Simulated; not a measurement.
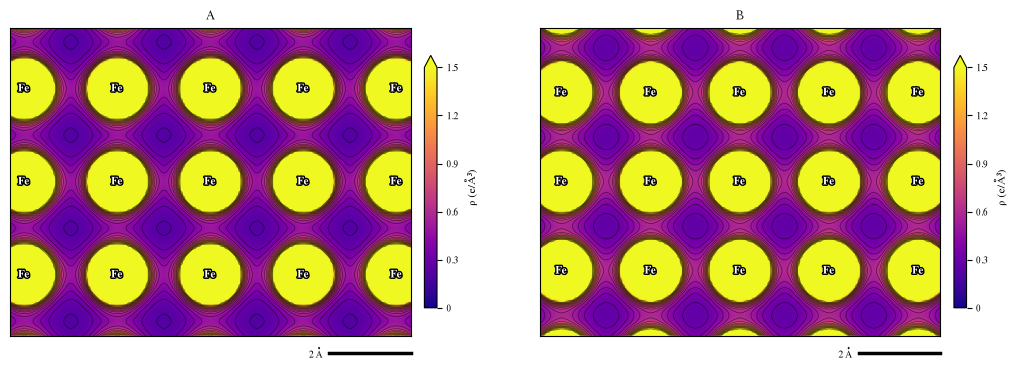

Fe. The valence charge density (pseudo) of two cells that differ in size, on the (001) plane of each (indices in the axes of the calculation cell), at one length scale and on one colour scale: A has 11.8 Å³ an atom and B 10.4.

Method: DFT, LDA (PW92), plane waves (420 eV) with PAW, scalar-relativistic.

Core electrons are frozen (PAW), and the valence fields are smoothed inside the atomic spheres.

The larger cell:

```
CELL_PARAMETERS angstrom
2.27980 0.00000 0.00000
0.00000 2.27980 0.00000
0.00000 0.00000 2.27980
ATOMIC_POSITIONS crystal
Fe 0.00000 0.00000 0.00000
```

The smaller cell: a = 2.185 Å, b = 2.185 Å, c = 2.185 Å, α = 90.00°, β = 90.00°, γ = 90.00°.

What does the compression do to the bonding and the properties?

Answer. From the larger cell to the smaller, the shortest Fe–Fe contact goes from 2.28 to 2.18 Å, and the density at its midpoint from 0.49 to 0.58 e/Å³; the largest moment (Fe) goes from 2.0 to 1.1 μB.

Of two timed runs behind this, the shorter took 3.5 s of wall time and the longer 5.8 s, on 2 threads of Arm Neoverse V2. The hosts were shared, so the times are rough. The program was a development build.
